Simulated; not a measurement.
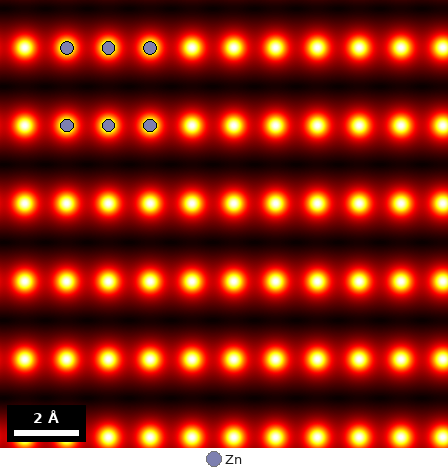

Projected-potential map of Zn (I4/mmm, No. 139) along [110]. Computed as the sum of neutral-atom potentials (tabulated electron scattering factors, B = 0.5 Å²) projected along the beam and smoothed by 0.25 Å; brighter is more positive. The display is stretched by a gamma of 0.6; percentages refer to the linear signal. Atomic positions: the geometry relaxed with DFT PBE, scalar-relativistic, plane waves, PAW; the starting structure was generated, so it need not be a known form of this composition.

Coloured dots in one corner mark the columns of the model.

### Describe what the image shows.

The columns repeat on a rectangular net of 1.31 × 2.44 Å (plane group p2mm). All columns are alike (Zn). The shortest distance between visible columns is 1.31 Å in projection. Along the beam the structure repeats every 4.87 Å (by the cell; the image doesn't show it).

### What mean inner potential do neutral atoms give for this crystal?

About 19 V (the sum of the forward scattering factors over the cell volume; bonding usually lowers the true value).

Timing: the PBE cell relaxation behind this needed 58 s of wall time on one thread (processor not recorded). The program was a development build.
